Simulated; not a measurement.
# Single-point calculation of Cd32O32

System: Cd32O32 (64 atoms in the cell).
Method: DFT, r2SCAN, PAW, plane waves.

The structure was built on a prototype by a generator.

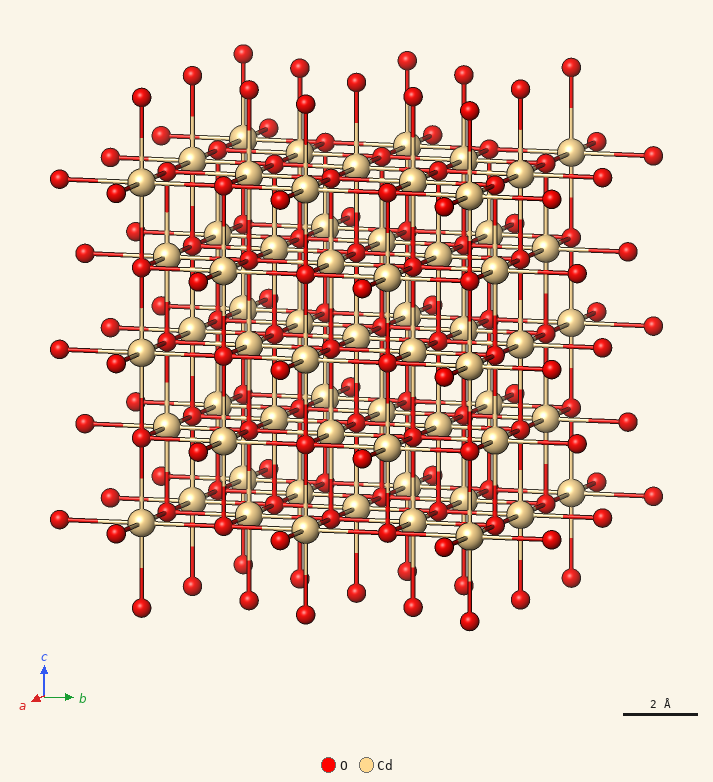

The structure (ball-and-stick view of the cell of the calculation, seen slightly off an axis; bonded neighbours outside the cell are drawn too).

**The input**
```yaml
crystal:
  lattice:
    - [9.381147, 0.000000, 0.000000]
    - [0.000000, 9.381147, 0.000000]
    - [0.000000, 0.000000, 9.381147]
  atoms:
    - { symbol: O, position: [0.250000, 0.000000, 0.000000] }
    - { symbol: O, position: [0.250000, 0.000000, 0.500000] }
    - { symbol: O, position: [0.250000, 0.500000, 0.000000] }
    - { symbol: O, position: [0.250000, 0.500000, 0.500000] }
    - { symbol: O, position: [0.750000, 0.000000, 0.000000] }
    - { symbol: O, position: [0.750000, 0.000000, 0.500000] }
    - { symbol: O, position: [0.750000, 0.500000, 0.000000] }
    - { symbol: O, position: [0.750000, 0.500000, 0.500000] }
    - { symbol: O, position: [0.000000, 0.250000, 0.000000] }
    - { symbol: O, position: [0.000000, 0.250000, 0.500000] }
    - { symbol: O, position: [0.000000, 0.750000, 0.000000] }
    - { symbol: O, position: [0.000000, 0.750000, 0.500000] }
    - { symbol: O, position: [0.500000, 0.250000, 0.000000] }
    - { symbol: O, position: [0.500000, 0.250000, 0.500000] }
    - { symbol: O, position: [0.500000, 0.750000, 0.000000] }
    - { symbol: O, position: [0.500000, 0.750000, 0.500000] }
    - { symbol: O, position: [0.000000, 0.000000, 0.250000] }
    - { symbol: O, position: [0.000000, 0.000000, 0.750000] }
    - { symbol: O, position: [0.000000, 0.500000, 0.250000] }
    - { symbol: O, position: [0.000000, 0.500000, 0.750000] }
    - { symbol: O, position: [0.500000, 0.000000, 0.250000] }
    - { symbol: O, position: [0.500000, 0.000000, 0.750000] }
    - { symbol: O, position: [0.500000, 0.500000, 0.250000] }
    - { symbol: O, position: [0.500000, 0.500000, 0.750000] }
    - { symbol: O, position: [0.250000, 0.250000, 0.250000] }
    - { symbol: O, position: [0.250000, 0.250000, 0.750000] }
    - { symbol: O, position: [0.250000, 0.750000, 0.250000] }
    - { symbol: O, position: [0.250000, 0.750000, 0.750000] }
    - { symbol: O, position: [0.750000, 0.250000, 0.250000] }
    - { symbol: O, position: [0.750000, 0.250000, 0.750000] }
    - { symbol: O, position: [0.750000, 0.750000, 0.250000] }
    - { symbol: O, position: [0.750000, 0.750000, 0.750000] }
    - { symbol: Cd, position: [0.000000, 0.000000, 0.000000] }
    - { symbol: Cd, position: [0.000000, 0.000000, 0.500000] }
    - { symbol: Cd, position: [0.000000, 0.500000, 0.000000] }
    - { symbol: Cd, position: [0.000000, 0.500000, 0.500000] }
    - { symbol: Cd, position: [0.500000, 0.000000, 0.000000] }
    - { symbol: Cd, position: [0.500000, 0.000000, 0.500000] }
    - { symbol: Cd, position: [0.500000, 0.500000, 0.000000] }
    - { symbol: Cd, position: [0.500000, 0.500000, 0.500000] }
    - { symbol: Cd, position: [0.250000, 0.250000, 0.000000] }
    - { symbol: Cd, position: [0.250000, 0.250000, 0.500000] }
    - { symbol: Cd, position: [0.250000, 0.750000, 0.000000] }
    - { symbol: Cd, position: [0.250000, 0.750000, 0.500000] }
    - { symbol: Cd, position: [0.750000, 0.250000, 0.000000] }
    - { symbol: Cd, position: [0.750000, 0.250000, 0.500000] }
    - { symbol: Cd, position: [0.750000, 0.750000, 0.000000] }
    - { symbol: Cd, position: [0.750000, 0.750000, 0.500000] }
    - { symbol: Cd, position: [0.250000, 0.000000, 0.250000] }
    - { symbol: Cd, position: [0.250000, 0.000000, 0.750000] }
    - { symbol: Cd, position: [0.250000, 0.500000, 0.250000] }
    - { symbol: Cd, position: [0.250000, 0.500000, 0.750000] }
    - { symbol: Cd, position: [0.750000, 0.000000, 0.250000] }
    - { symbol: Cd, position: [0.750000, 0.000000, 0.750000] }
    - { symbol: Cd, position: [0.750000, 0.500000, 0.250000] }
    - { symbol: Cd, position: [0.750000, 0.500000, 0.750000] }
    - { symbol: Cd, position: [0.000000, 0.250000, 0.250000] }
    - { symbol: Cd, position: [0.000000, 0.250000, 0.750000] }
    - { symbol: Cd, position: [0.000000, 0.750000, 0.250000] }
    - { symbol: Cd, position: [0.000000, 0.750000, 0.750000] }
    - { symbol: Cd, position: [0.500000, 0.250000, 0.250000] }
    - { symbol: Cd, position: [0.500000, 0.250000, 0.750000] }
    - { symbol: Cd, position: [0.500000, 0.750000, 0.250000] }
    - { symbol: Cd, position: [0.500000, 0.750000, 0.750000] }
  symmetry: { detect: false }
kpoints:
  mp_grid: { grid: [1, 1, 1], shift: [0.25, 0.25, 0.25] }
hamiltonian:
  xc: r2scan
scf:
  occupations: { method: fermi_dirac, width: 0.01 }
output:
  forces: true
  eigenvalues: true
  populations: true
  eigenstates: { kpoints: [[0.25, 0.25, 0.25]], e_range: [-6.0, 6.0], localisation: true }
```

Launch command:
```bash
dft run in.yaml --threads 8 --pin off --max-ram 17100MiB --runs-dir r --events-out ev --progress --plain
```

**What the program printed**
```
Pseudopotentials: kind: paw
Functional definition: r2SCAN
  parameter k0 = 0.174
  parameter k1 = 0.065
  parameter a1 = 4.9479
  exchange = r2scan_x(k0 = k0, k1 = k1, a1 = a1)
  correlation = r2scan_c
Crystal: 64 atoms, lattice volume = 825.596 Å³
Basis set: ecut = 500 eV, 20863 PW (Γ), exchange–correlation on 288×288×288 points (64 copies of the dense FFT grid, shifted against one another)
Bands: 500, of which v1, the nominal top of the filled ones, is band 416 counted from 1 (415 counted from 0)
Symmetry: 1 space group operations
k-points: 1
Non-local potential: O, projectors of the file, l = 0: 2, l = 1: 2, l = 2: 1
Non-local potential: Cd, projectors of the file, l = 0: 3, l = 1: 2, l = 2: 2, l = 3: 1
PAW form: soft (Blöchl's): semilocal exchange-correlation on the pseudo side does not see the compensation charge
PAW frozen core: O, regenerated for the run's functional (the file was generated under x = pbe(κ = 0.804, μ = 0.2195149727645171), c = pbe(β = 0.06672455060314922))
PAW frozen core: Cd, regenerated for the run's functional (the file was generated under x = pbe(κ = 0.804, μ = 0.2195149727645171), c = pbe(β = 0.06672455060314922))
PAW one-centre angular grid: O, 302 points (default); XC on 160 Gauss nodes
PAW one-centre angular grid: Cd, 590 points (default); XC on 160 Gauss nodes
Initial density: superposition of atomic densities (neutral atoms: chi_scale 0, normalization atom), corrected by the library's trained network
Initial wavefunctions: pseudopotential atomic-orbital guess
Functional: x = r2scan, c = r2scan; τ floored in thin density (d = 2e-4 eV/Å³)
SCF iter   1: F=—  HF=-282773.025582 eV  |F-HF|=—  |Δ(HF+E_count)|=         —  Δρ=1.21e-2  dr2=1.08e0  dr2_τ=1.82e0  ethr=1.77e-3  ⟨swp⟩=6.0  Hψ=1753  notcnv=0
preconditioner: auto → Resta (q_TF=auto, 2.732 Å⁻¹)  ε∞=5.5  [insulator: Δε(μ)=1.638 eV  Ē_g=14.639 eV  σ=0.010 eV  W_gap=1.00  n_scr=256 (ndim 8)  ℏωp=31.0 eV  f_vac=0.000  D(μ)=0.00/eV (n_scr^D=0)  ε∞_Penn≈5.5]
SCF iter   2: F=—  HF=-282773.620341 eV  |F-HF|=—  |Δ(HF+E_count)|=   5.95e-1  Δρ=6.58e-3  dr2=2.11e-1  dr2_τ=4.02e-2  ethr=1.30e-4  ⟨swp⟩=2.0  Hψ=867  notcnv=0  defer=80
SCF iter   3: F=—  HF=-282773.621072 eV  |F-HF|=—  |Δ(HF+E_count)|=   7.31e-4  Δρ=1.88e-3  dr2=2.04e-2  dr2_τ=3.08e-3  ethr=2.54e-5  ⟨swp⟩=2.0  Hψ=520  notcnv=0  defer=80
SCF iter   4: F=—  HF=-282773.621246 eV  |F-HF|=—  |Δ(HF+E_count)|=   1.74e-4  Δρ=3.48e-4  dr2=5.25e-4  dr2_τ=1.29e-4  ethr=2.46e-6  ⟨swp⟩=2.0  Hψ=708  notcnv=0  defer=80
SCF iter   5: F=—  HF=-282773.621046 eV  |F-HF|=—  |Δ(HF+E_count)|=   1.99e-4  Δρ=9.62e-5  dr2=5.92e-5  dr2_τ=5.01e-6  ethr=6.32e-8  ⟨swp⟩=2.0  Hψ=676  notcnv=0  defer=80
SCF iter   6: F=—  HF=-282773.622190 eV  |F-HF|=—  |Δ(HF+E_count)|=   1.14e-3  Δρ=2.54e-5  dr2=4.40e-6  dr2_τ=5.03e-7  ethr=7.11e-9  ⟨swp⟩=2.0  Hψ=708  notcnv=0  defer=80
SCF iter   7: F=—  HF=-282773.622190 eV  |F-HF|=—  |Δ(HF+E_count)|=   1.16e-7  Δρ=1.38e-5  dr2=1.35e-6  dr2_τ=1.73e-7  ethr=5.29e-10  ⟨swp⟩=2.0  Hψ=708  notcnv=0  defer=80
SCF iter   8: F=-282773.622190 eV  HF=-282773.622190 eV  |F-HF|=1.75e-10  |Δ(HF+E_count)|=   1.92e-7  Δρ=2.32e-6  dr2=2.79e-8  dr2_τ=4.37e-9  ethr=1.20e-11  ⟨swp⟩=6.0  Hψ=2253  notcnv=0
SCF 1 converged in 8 iterations: F = -282773.622190 eV  dr2 = 2.79e-8
  greatest PAW one-centre occupation: 1.002 electrons in one spin orbital (limit 2), on the Cd atom at site 32 (counted from 0), in its partial waves of l = 1
```

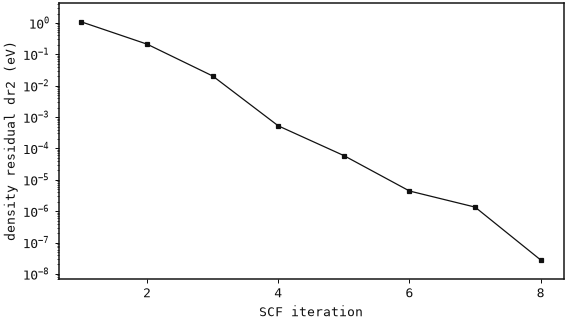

Convergence of the self-consistent field: density residual dr2 against the SCF iteration. The residual falls at every step.

```
NSCF: frozen V_eff on 1 k-points
SCF converged after 8 iterations
Free energy (F): -282773.622190 eV
Harris-Foulkes:  -282773.622190 eV  (|F-HF|=1.75e-10)
Internal energy: -282773.622190 eV  (E = F + TS)
E sigma→0 (E₀):  -282773.622190 eV
Fermi energy:    13.083081 eV
--- Per-component energies (eV) ---
  E_band       = -12104.705414
  E_kinetic    = 21825.451034
  E_local      = -96956.780571  (includes V_loc(G=0)·N_el)
  E_nonlocal   = 2704.762215
  E_hartree    = 45022.022527
  E_xc         = -7737.072557
  E_vxc        = -11234.456348  (∫ρ·V_xc dr)
  E_paw        = -136578.628323  (= ΣΔE_a)
  E_vpaw       = -19246.324820  (= ΣTr[D̂ρ^β])
  E_aug_tail   = 0.033312  (compensation charges beyond the density's cutoff)
  E_vtau       = 758.575001  (kinetic-family band-sum trace: ∫τ·v_τ [+ j·A + Jᵃ·Aᵃ] dr)
  E_ewald      = -111034.315058
  E_core_change = -19.094771  (= ΣΔE_core)
  E_smearing   = -0.000000  (= −TS)
  E_closure    = 0.000000  (closes the sum)
  Σ components = -282773.622190   (vs F -282773.622190, Δ=0.00e0)
--- Forces (eV/Å), atoms counted from 1 ---
  atom   1  O     -0.00000066    -0.00000008    -0.00000005
  atom   2  O      0.00000020     0.00000090     0.00000002
  atom   3  O     -0.00000030     0.00000012     0.00000024
  atom   4  O      0.00000066    -0.00000090    -0.00000019
  atom   5  O      0.00000066    -0.00000077    -0.00000028
  atom   6  O     -0.00000026     0.00000021     0.00000032
  atom   7  O      0.00000024     0.00000076    -0.00000008
  atom   8  O     -0.00000063    -0.00000025     0.00000008
  atom   9  O     -0.00000032    -0.00000110     0.00000032
  atom  10  O      0.00000087     0.00000042    -0.00000029
  atom  11  O     -0.00000094     0.00000119    -0.00000149
  atom  12  O      0.00000022    -0.00000048     0.00000145
  atom  13  O      0.00000030    -0.00000077     0.00000133
  atom  14  O     -0.00000083     0.00000091    -0.00000134
  atom  15  O      0.00000103     0.00000070    -0.00000046
  atom  16  O     -0.00000017    -0.00000080     0.00000037
  atom  17  O      0.00000020     0.00000053    -0.00000113
  atom  18  O      0.00000001    -0.00000132     0.00000115
  atom  19  O     -0.00000014    -0.00000038     0.00000050
  atom  20  O     -0.00000033     0.00000124    -0.00000050
  atom  21  O     -0.00000031     0.00000144    -0.00000024
  atom  22  O      0.00000005    -0.00000035     0.00000026
  atom  23  O      0.00000004    -0.00000141     0.00000138
  atom  24  O      0.00000043     0.00000031    -0.00000135
  atom  25  O      0.00000107    -0.00000025     0.00000118
  atom  26  O     -0.00000006    -0.00000036    -0.00000121
  atom  27  O      0.00000010     0.00000006     0.00000019
  atom  28  O     -0.00000106     0.00000050    -0.00000012
  atom  29  O     -0.00000096     0.00000016     0.00000003
  atom  30  O      0.00000003    -0.00000006    -0.00000006
  atom  31  O     -0.00000001    -0.00000018    -0.00000101
  atom  32  O      0.00000095     0.00000013     0.00000101
  atom  33  Cd    -0.00000011    -0.00000150    -0.00000082
  atom  34  Cd     0.00000096    -0.00000005     0.00000099
  atom  35  Cd    -0.00000166     0.00000153    -0.00000090
  atom  36  Cd     0.00000111     0.00000021     0.00000085
  atom  37  Cd     0.00000017    -0.00000004     0.00000061
  atom  38  Cd    -0.00000114     0.00000203    -0.00000060
  atom  39  Cd     0.00000153     0.00000019     0.00000138
  atom  40  Cd    -0.00000113    -0.00000200    -0.00000132
  atom  41  Cd    -0.00000038    -0.00000190     0.00000224
  atom  42  Cd     0.00000154     0.00000198    -0.00000237
  atom  43  Cd    -0.00000198     0.00000199    -0.00000220
  atom  44  Cd    -0.00000057    -0.00000183     0.00000212
  atom  45  Cd     0.00000034    -0.00000044     0.00000066
  atom  46  Cd    -0.00000153     0.00000201    -0.00000068
  atom  47  Cd     0.00000185     0.00000039    -0.00000166
  atom  48  Cd     0.00000055    -0.00000188     0.00000162
  atom  49  Cd     0.00000079     0.00000296     0.00000070
  atom  50  Cd    -0.00000088    -0.00000150    -0.00000081
  atom  51  Cd     0.00000175    -0.00000299     0.00000470
  atom  52  Cd    -0.00000047     0.00000166    -0.00000448
  atom  53  Cd    -0.00000077     0.00000063    -0.00000037
  atom  54  Cd     0.00000092    -0.00000158     0.00000041
  atom  55  Cd    -0.00000180    -0.00000064     0.00000190
  atom  56  Cd     0.00000050     0.00000165    -0.00000205
  atom  57  Cd     0.00000119    -0.00000108    -0.00000150
  atom  58  Cd    -0.00000057    -0.00000121     0.00000148
  atom  59  Cd    -0.00000107     0.00000115    -0.00000322
  atom  60  Cd    -0.00000075     0.00000126     0.00000294
  atom  61  Cd    -0.00000112     0.00000014     0.00000041
  atom  62  Cd     0.00000051    -0.00000064    -0.00000043
  atom  63  Cd     0.00000125     0.00000015    -0.00000171
  atom  64  Cd     0.00000065     0.00000085     0.00000162
  max |Σ_I F_I| component: 1.63e-6 eV/Å
--- Band table (eV) ---
  k-point 0: bands = ["-90.6625", "-90.6621", "-90.6621", "-90.6621", "-90.6619", "-90.6619", "-90.6619", "-90.6617", "-90.6616", "-90.6616", ... 290 levels left out ..., "6.1677", "6.1677", "6.1716", "6.1716", "6.1716", "6.1716", "6.1716", "6.1716", "6.2056", "6.2056", "6.2056", "6.2852", "6.2852", "6.2852", "6.2929", "6.2929", "6.2929", "6.2929", "6.2929", "6.2929", "8.5938", "8.5938", "8.5938", "8.6757", "8.6757", "8.6757", "8.6781", "8.9436", "8.9436",
      "8.9436", "8.9436", "8.9436", "8.9436", "8.9722", "8.9722", "8.9722", "9.0133", "9.0133", "9.0133", "9.0133", "9.0133", "9.0133", "9.0187", "9.0187", "9.0187", "9.1107", "9.1107", "9.1107", "9.4436", "9.4437", "9.4437", "9.9284", "9.9284", "9.9284", "9.9284", "9.9284", "9.9284", "10.0486", "10.0798", "10.0798", "10.0798", "10.3156", "10.3156", "10.3156", "10.5017", "10.5017", "10.5017", "10.6987", "10.6987",
      "10.6987", "10.6987", "10.6987", "10.6987", "10.8570", "10.8570", "10.8570", "10.8932", "10.8932", "10.8932", "11.0461", "11.0461", "11.0461", "11.0461", "11.0462", "11.0462", "11.1162", "11.1162", "11.1162", "11.1819", "11.1819", "11.1819", "11.2971", "11.2971", "11.4438", "11.4438", "11.4438", "11.8740", "11.8740", "11.8740", "11.9289", "11.9289", "11.9289", "11.9289", "11.9289", "11.9289", "11.9708", "11.9708", "11.9708", "12.1465",
      "12.1465", "12.1465", "12.2796", "12.2796", "12.2880", "12.2880", "12.2880", "13.8646", "15.7510", "15.7510", "15.7510", "16.7193", "16.7193", "16.7193", "17.0084", "17.4996", "17.4996", "17.4996", "17.6478", "17.6478", "17.6478", "18.2196", "18.2196", "18.2196", "18.3682", "18.3682", "18.3682", "18.3682", "18.3682", "18.3682", "18.9894", "18.9894", "18.9894", "18.9894", "18.9894", "18.9894", "19.7801", "19.7801", "19.7801", "19.9783",
      "19.9783", "19.9783", "20.4677", "20.4677", "20.4677", "21.3152", "21.3152", "21.3152", "21.3152", "21.3152", "21.3152", "21.3403", "21.3697", "21.3697", "21.3697", "21.3697", "21.3697", "21.3697", "21.7688", "21.7689", "21.7689", "22.4115", "22.4115", "22.4115", "22.4661", "22.4661", "22.4661", "22.4661", "22.4661", "22.4661", "22.5593", "22.5593", "22.5593", "22.7066", "22.7066", "22.7066", "23.2640", "23.2640", "23.2640", "23.2640",
      "23.2640", "23.2640", "23.5223", "23.5223", "23.5223", "24.0805", "24.0805", "24.0805", "24.2692", "24.2692", "24.2692"]
--- Löwdin populations: 64 sites ---
  site symbol       q [e]
     0      O      7.2286
     1      O      7.2286
     2      O      7.2286
     3      O      7.2286
     4      O      7.2286
     5      O      7.2286
     6      O      7.2286
     7      O      7.2286
     8      O      7.2286
     9      O      7.2286
    10      O      7.2286
    11      O      7.2286
    12      O      7.2286
    13      O      7.2286
    14      O      7.2286
    15      O      7.2286
    16      O      7.2286
    17      O      7.2286
    18      O      7.2286
    19      O      7.2286
    20      O      7.2286
    21      O      7.2286
    22      O      7.2286
    23      O      7.2286
    24      O      7.2286
    25      O      7.2286
    26      O      7.2286
    27      O      7.2286
    28      O      7.2286
    29      O      7.2286
    30      O      7.2286
    31      O      7.2286
    32     Cd     18.5989
    33     Cd     18.5989
    34     Cd     18.5989
    35     Cd     18.5989
    36     Cd     18.5989
    37     Cd     18.5989
    38     Cd     18.5989
    39     Cd     18.5989
    40     Cd     18.5989
    41     Cd     18.5989
    42     Cd     18.5989
    43     Cd     18.5989
    44     Cd     18.5989
    45     Cd     18.5989
    46     Cd     18.5989
    47     Cd     18.5989
    48     Cd     18.5989
    49     Cd     18.5989
    50     Cd     18.5989
    51     Cd     18.5989
    52     Cd     18.5989
    53     Cd     18.5989
    54     Cd     18.5989
    55     Cd     18.5989
    56     Cd     18.5989
    57     Cd     18.5989
    58     Cd     18.5989
    59     Cd     18.5989
    60     Cd     18.5989
    61     Cd     18.5989
    62     Cd     18.5989
    63     Cd     18.5989
  spilling = 0.006635 (of n_electrons = 832.000000)
```

**Results in brief**

- outcome: converged
- space group (tolerance 0.01 Å): Fm-3m (225)
- electrons treated: 832
- free energy: −282773.6222 eV
- Fermi energy: 13.083 eV
- largest force (length of the vector): under 0.001 eV/Å
- hardware: 8 threads of Intel Xeon, 18 GiB of memory available, shared host
- wall time: 36 s (CPU time 4.2 min)
- peak memory: 4.7 GiB

The k-point mesh is coarse for a cell of this size, so the results may not be converged.
